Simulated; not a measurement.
## Run report: Mo, single-point calculation

The run: single-point calculation of Mo (P-1, 2 atoms in the cell). Method and program: DFT, PBE, plane waves, PAW, no spin polarisation.

The structure is a deliberately distorted cell. Figures and captions count atoms from 1; the log counts them from 0 in places.

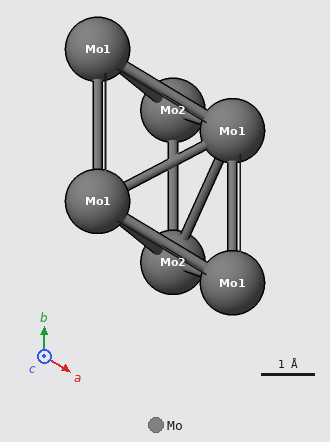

**Figure 1.** The input geometry (ball-and-stick view of the cell of the calculation, set on other vectors, along the c axis; atoms are numbered from 1 in the order of the input). Near neighbours in the crystal (not all of them lie inside the picture): Mo has 12 Mo at 2.74 to 3.22 Å.

The input:
```yaml
crystal:
  lattice:
    - [-2.122493, 4.226707, 2.060228]
    - [2.122937, -0.022448, 2.105567]
    - [2.102952, 2.104814, -0.002462]
  atoms:
    - { symbol: Mo, position: [0.941854, 0.891744, 0.999345] }
    - { symbol: Mo, position: [0.442292, 0.493763, 0.058031] }
kpoints:
  mp_grid: { grid: [4, 7, 7], shift: [0.5, 0.0, 0.0] }
magnetization:
  spin_polarized: false
scf:
  occupations: { method: gaussian, width: 0.0493 }
hamiltonian:
  pseudopotentials: { kind: paw }
  xc: pbe
basis:
  ecutwfc: "36.7 Ry"
output:
  forces: true
  stress: true
  eigenvalues: true
  write_density: true
  write_potential: true
  elf: true
  volumetric_format: npy
```

Run on 1 thread of an x86-64 CPU, shared host.

Launch command:
```bash
dft run input.yaml --threads 1 --pin off --max-ram 2560MiB --backend cpu --events-out ev --progress --plain --runs-dir out
```

The program's output:
```
Engine: dft, x86_64-unknown-linux-gnu
Pseudopotentials: kind: paw
Pseudopotential: Mo, paw, valence charge 14, recommended cutoff 420 eV (normal), Mo.paw
Functional definition: PBE
  parameter kappa = 0.804
  parameter beta = 0.06672455060314922
  exchange = pbe_x(kappa = kappa, mu = beta*pi^2/3)
  correlation = pbe_c(beta = beta)
Crystal: 2 atoms, lattice volume = 37.447 Å³
Basis set: ecut = 499.3289376138798 eV, 959 PW (Γ), exchange–correlation on 80×48×48 points (8 copies of the dense FFT grid, shifted against one another)
Bands: 18, of which v1, the nominal top of the filled ones, is band 14 counted from 1 (13 counted from 0)
Symmetry: 2 space group operations
Space group: P-1 (ITA 2), of the structure as read, at distance tolerance 3.3e-5 Å
k-points: 98 of 196
Non-local potential: Mo, projectors of the file, l = 0: 3, l = 1: 2, l = 2: 2, l = 3: 1
PAW form: soft (Blöchl's): semilocal exchange-correlation on the pseudo side does not see the compensation charge
PAW one-centre angular grid: Mo, 590 points (default); XC on 64 Gauss nodes
Initial density: superposition of atomic densities (neutral atoms: chi_scale 0, normalization atom), corrected by the library's trained network
Initial wavefunctions: pseudopotential atomic-orbital guess
Functional: x = pbe(κ = 0.804, μ = 0.2195149727645171), c = pbe(β = 0.06672455060314922)
SCF iter   1: F=—  HF=-9910.713666 eV  |F-HF|=—  |Δ(HF+E_count)|=         —  Δρ=5.17e-3  dr2=6.62e-3  ethr=1.77e-3  ⟨swp⟩=5.5  Hψ=7947  notcnv=0
preconditioner: auto → Kerker (q_TF=auto, 2.599 Å⁻¹)  [metal: Δε(μ)=0.008 eV  Ē_g=3.654 eV  σ=0.049 eV  W_gap=0.09  n_scr=16 (ndim 8)  ℏωp=21.0 eV  f_vac=0.000  D(μ)=3.78/eV (n_scr^D=48)]
SCF iter   2: F=—  HF=-9910.713483 eV  |F-HF|=—  |Δ(HF+E_count)|=   1.83e-4  Δρ=2.93e-3  dr2=2.24e-3  ethr=2.36e-5  ⟨swp⟩=1.4  Hψ=2742  notcnv=0
SCF iter   3: F=—  HF=-9910.713360 eV  |F-HF|=—  |Δ(HF+E_count)|=   1.24e-4  Δρ=3.58e-4  dr2=3.27e-5  ethr=7.98e-6  ⟨swp⟩=2.0  Hψ=2334  notcnv=0
SCF iter   4: F=—  HF=-9910.713358 eV  |F-HF|=—  |Δ(HF+E_count)|=   1.26e-6  Δρ=8.45e-5  dr2=1.96e-6  ethr=1.17e-7  ⟨swp⟩=2.4  Hψ=3121  notcnv=0
SCF iter   5: F=—  HF=-9910.713358 eV  |F-HF|=—  |Δ(HF+E_count)|=   3.92e-7  Δρ=2.43e-5  dr2=1.22e-7  ethr=6.99e-9  ⟨swp⟩=3.0  Hψ=3109  notcnv=0
SCF iter   6: F=-9910.713358 eV  HF=-9910.713358 eV  |F-HF|=9.59e-10  |Δ(HF+E_count)|=   9.94e-9  Δρ=3.68e-6  dr2=4.25e-9  ethr=3.57e-10  ⟨swp⟩=7.3  Hψ=9907  notcnv=0
SCF 1 converged in 6 iterations: F = -9910.713358 eV  dr2 = 4.25e-9
  greatest PAW one-centre occupation: 0.998 electrons in one spin orbital (limit 2), on the Mo atom at site 1 (counted from 0), in its partial waves of l = 0
SCF converged after 6 iterations
Free energy (F): -9910.713358 eV
Harris-Foulkes:  -9910.713358 eV  (|F-HF|=9.59e-10)
Internal energy: -9910.708705 eV  (E = F + TS)
E sigma→0 (E₀):  -9910.711031 eV
Entropy (-TS):   -0.004653 eV (-2.327 meV/atom)
Fermi energy:    16.749773 eV
--- Per-component energies (eV) ---
  E_band       = -216.523443
  E_kinetic    = 870.570860
  E_local      = -1839.184099  (includes V_loc(G=0)·N_el)
  E_nonlocal   = 285.390429
  E_hartree    = 602.632291
  E_xc         = -362.355840
  E_vxc        = -451.758109  (∫ρ·V_xc dr)
  E_paw        = -6401.770277  (= ΣΔE_a)
  E_vpaw       = -286.808847  (= ΣTr[D̂ρ^β])
  E_aug_tail   = 0.000006  (compensation charges beyond the density's cutoff)
  E_ewald      = -3065.992075
  E_smearing   = -0.004653  (= −TS)
  E_closure    = 0.000000  (closes the sum)
  Σ components = -9910.713358   (vs F -9910.713358, Δ=0.00e0)
--- Forces (eV/Å), atoms counted from 1 ---
  atom   1  Mo    -0.04085525    -0.14959963    -0.12779551
  atom   2  Mo     0.04085525     0.14959963     0.12779551
  max |Σ_I F_I| component: 0.00e0 eV/Å
--- Stress (GPa, compression-positive) ---
      -30.230982      -0.381033      -0.948785
       -0.381033     -22.564820      -1.946657
       -0.948784      -1.946657     -25.096823
  P = ⅓ Tr σ = -25.9642 GPa (-259.642 kbar)
--- Band table (eV; the first three rows and the last of 98) ---
  k-point 0: bands = ["-44.1556", "-44.0282", "-18.5495", "-17.8638", "-17.8408", "-17.8058", "-17.7499", "-17.6778", "10.6047", "12.8573", "15.7079", "15.9926", "16.2452", "16.2963", "16.5128", "17.5191", "18.0499", "18.0890"]
  k-point 1: bands = ["-44.1409", "-44.0144", "-18.5320", "-17.9442", "-17.8960", "-17.8662", "-17.8228", "-17.6741", "11.0787", "13.3930", "15.4315", "15.7247", "16.0854", "16.6521", "16.6812", "16.7614", "17.8156", "18.2097"]
  k-point 2: bands = ["-44.0954", "-43.9959", "-18.4426", "-18.1767", "-18.1216", "-17.9649", "-17.8681", "-17.7091", "12.4162", "13.8238", "14.3908", "15.4019", "15.7627", "16.4252", "17.0231", "17.9948", "18.3392", "18.6565"]
  k-point 97: bands = ["-44.0979", "-44.0578", "-18.2858", "-18.0745", "-17.9436", "-17.8797", "-17.7904", "-17.7756", "12.3056", "13.0325", "14.9127", "15.0446", "16.0679", "16.5982", "16.7005", "17.0275", "17.5022", "18.0575"]
```

File rho_z.tsv:
```
# z_ang	rho[e/angstrom^3]
# format = dft-planar-average/11
# lattice	-2.122493000	4.226707000	2.060228000
# lattice	2.122937000	-0.022448000	2.105567000
# lattice	2.102952000	2.104814000	-0.002462000
# sites	2
# site	42	1.995612377	6.064358372	3.815600334
# site	42	0.231502475	1.980499162	1.950730569
0.000000	1.432735e0
0.123973	1.443294e0
0.247945	1.397857e0
0.371918	1.297356e0
0.495890	1.147732e0
0.619863	9.643451e-1
0.743835	7.711861e-1
0.867808	5.939514e-1
0.991780	4.515704e-1
1.115753	3.512539e-1
1.239725	2.889921e-1
1.363698	2.547139e-1
1.487671	2.389568e-1
1.611643	2.366263e-1
1.735616	2.469793e-1
1.859588	2.733659e-1
1.983561	3.237936e-1
2.107533	4.088160e-1
2.231506	5.355123e-1
2.355478	7.012506e-1
2.479451	8.912247e-1
2.603424	1.081400e0
2.727396	1.246116e0
2.851369	1.366280e0
```

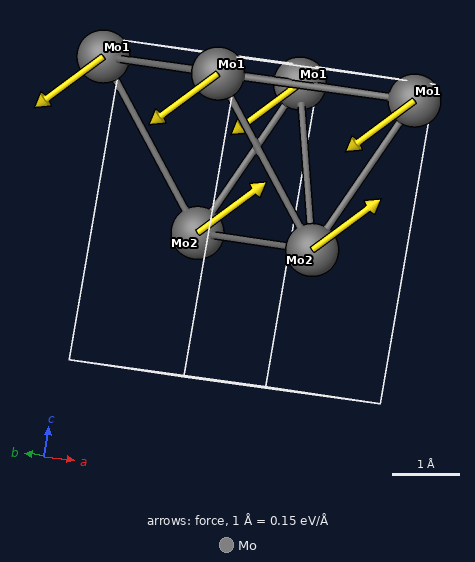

**Figure 2.** Forces on the atoms as yellow arrows (ball-and-stick view of the cell of the calculation, set on other vectors, seen at an oblique angle; atoms are numbered from 1 in the order of the input). The largest act on Mo1, Mo2 (0.20 eV/Å). The geometry is not a stationary point of this energy.

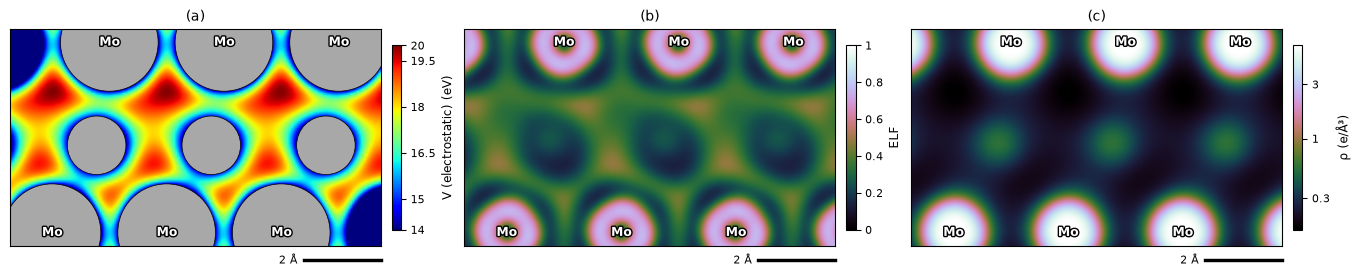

**Figure 3.** (a) electrostatic potential energy of an electron; (b) ELF; (c) valence electron density on the (011̄) plane of the conventional cell. Grey discs, where drawn, cover atomic cores. The section cuts through Mo sites. Mo–Mo (2.98 Å): ρ is about 0.26 e/Å³ halfway; the ELF is about 0.30 at the midpoint (no shared electron pair). Away from the nuclei the density in this plane falls to 0.16 e/Å³ at its lowest. The strong features right at Mo lie inside the PAW spheres (semicore, d or f shells) and say nothing about bonding. Outside the cores the potential energy rises away from the atoms and is highest about 1.8 Å from the nearest atoms; outside the discs it spans about 6 eV, and its zero is arbitrary. The fields are those of the smooth PAW valence density.

Summary:

```tsv
quantity	value
outcome	converged
space group (tolerance 0.01 Å)	P-1 (2)
electrons treated	28
free energy	−9910.7134 eV
Fermi energy	16.750 eV
pressure	−25.96 GPa
largest force (length of the vector)	0.201 eV/Å
wall time	5.1 s
peak memory	0.41 GiB
```

Remarks:

Settings noted for this run: basis.ecutwfc set to 36.7 Ry (from 420). The cell is under a tension of 26 GPa at this level, so it is not at its volume of zero pressure.
